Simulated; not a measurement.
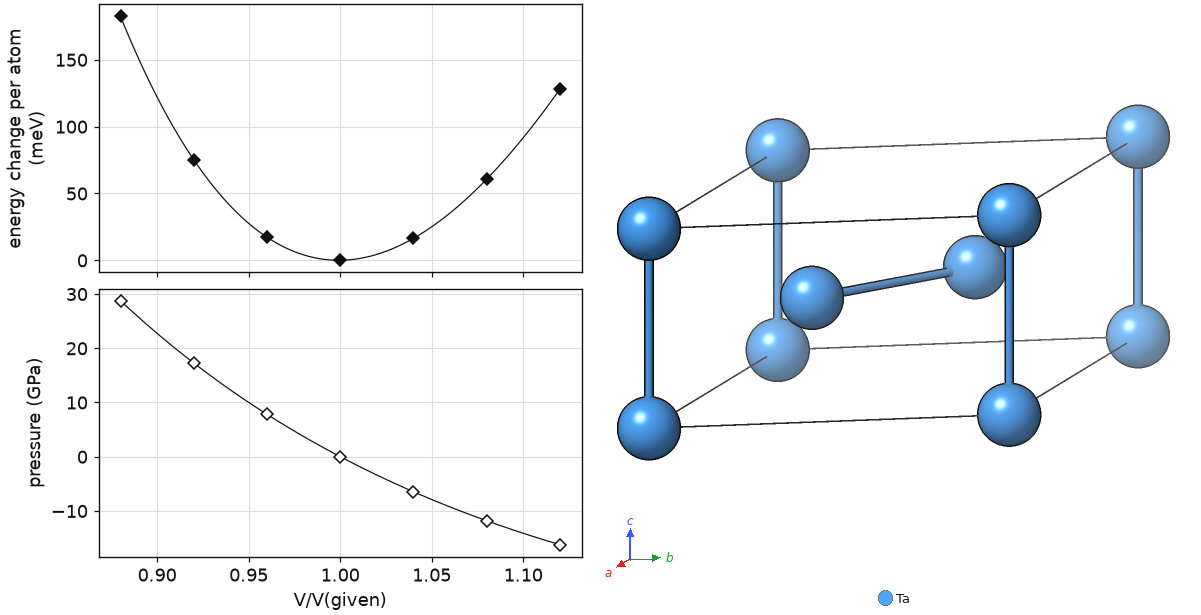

The plot gives the computed energy change per atom and pressure against V/V(given) for Ta, space group P6/mmm (No. 191). The conventional cell is drawn beside the plot.

Starting cell:
```
Ta
1.0
     4.89320    0.00000    0.00000
    -2.44660    4.23763    0.00000
     0.00000    0.00000    2.74749
Ta
3
Direct
  0.00000 0.00000 0.00000
  0.33333 0.66667 0.50000
  0.66667 0.33333 0.50000
```

Computed with an electronic-structure code: plane-wave DFT, scalar-relativistic PAW made under PBE with cores redone for the functional, no dispersion; the given relaxed cell is scaled uniformly, energy at zero smearing counts from the unscaled cell, pressure at the given Fermi-Dirac smearing is positive in compression. Level: RPBE, no spin polarisation.

- wave cutoff: 420 eV
- smearing width: 0.1 eV
- k mesh: 9×9×13

V(given) is 18.99 Å³/atom.

How stiff is the solid, and where is its volume at rest?

Answer. A third-order Birch–Murnaghan fit gives V0 = 18.98 Å³/atom, B0 = 177 GPa and B′ = 3.7.

How does the pressure vary with V/V(given)?

Answer. It falls from 28.74 GPa at V/V(given) 0.88 to −16.23 GPa at 1.12, and changes sign near 1.00.

Time and hardware: 7 timed runs behind this (RPBE equation of state; inputs of 3 atoms) took 2.1 to 3.4 s of wall time each (median 2.4 s), on 2 threads of Arm Neoverse V2. The hosts were shared, so the times are rough. The program was a development build.
